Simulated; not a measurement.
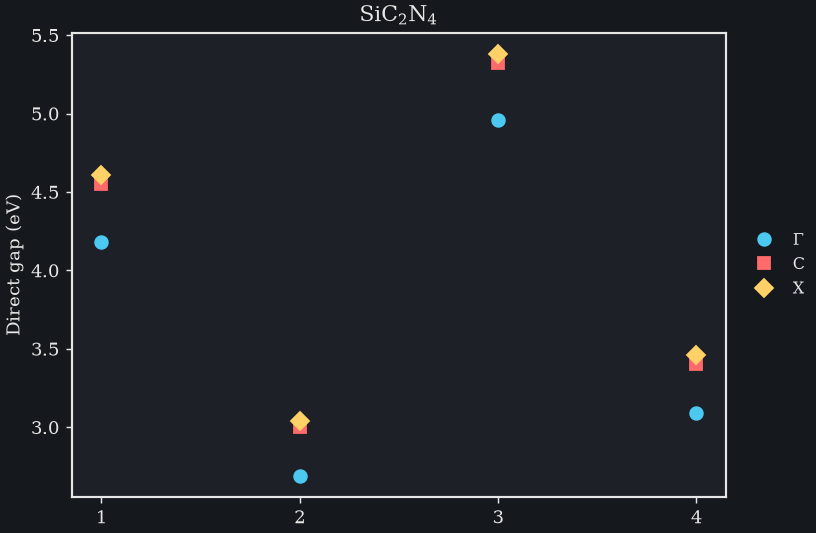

Direct gap at each named k point, by several methods on one cell of SiC₂N₄, space group Pm (No. 6), 14 atoms in the cell, relaxed with r2SCAN; a = 6.92 Å, b = 2.58 Å, c = 6.81 Å, α = 90.00°, β = 120.62°, γ = 90.00°. All runs are without spin-orbit coupling and carry no moments. In reduced coordinates of the cell that was run, C is (0, 0, −0.5) and X is (−0.5, 0, 0). The cell is at 6 GPa in PBE. The smallest gap is indirect or lies off these points.

> Which column is which method? They are HSE06, PBE, r2SCAN and PBE0.

1 is HSE06; 2 is PBE; 3 is PBE0; 4 is r2SCAN.

```
method  program  Γ (eV)  C (eV)  X (eV)
   PBE  unnamed    2.69    3.00    3.04
r2SCAN  unnamed    3.09    3.40    3.46
 HSE06  unnamed    4.18    4.55    4.61
  PBE0  unnamed    4.96    5.32    5.38
```

> Does HSE06 open these direct gaps by one amount over PBE?

The shifts are +1.49 eV at Γ, +1.55 eV at C and +1.57 eV at X, and at points that aren't plotted +1.59 eV (Z), +1.62 eV (E), +1.55 eV (Y), +1.57 eV (A) and +1.61 eV (D): over the named points that both runs hold, a spread of 0.13 eV on a mean of 1.57 eV, so one shift describes them well.

Settings. PBE: built-in PAW set, 4×10×4 k mesh, 420 eV cutoff, Fermi-Dirac smearing of 0.02 eV. r2SCAN: built-in PAW set, 4×10×4 k mesh, 500 eV cutoff, fixed occupations. HSE06: built-in PAW set, 4×6×4 k mesh, 420 eV cutoff, fixed occupations. PBE0: built-in PAW set, 4×6×4 k mesh, 420 eV cutoff, fixed occupations.

The cell was built by a generator and needn't be a form met in nature. r2SCAN, HSE06 and PBE0: the PAW data sets were made with another functional. LDA, GGA and most meta-GGA functionals understate gaps. HSE06 and PBE0: the k mesh is thin for exact exchange. Over all k points computed the smallest gap is 2.60 eV in PBE, 3.05 eV in r2SCAN, 4.01 eV in HSE06 and 4.78 eV in PBE0. In reduced coordinates of the cell that was run, Z is (0, −0.5, 0), E is (0, −0.5, −0.5), Y is (0.5, 0, −0.5), A is (−0.5, −0.5, 0) and D is (0.5, −0.5, −0.5).

Wall-clock times with 14 atoms in the input: r2SCAN single point, 12 s; PBE band structure, 16 s; PBE0 single point, 84 s; HSE06 single point, 93 s. They ran on one NVIDIA H100 GPU, with 2 threads of AMD EPYC 7R13 (Zen 3). This isn't a like-for-like benchmark. The hosts were shared with other jobs. The program was a development build.
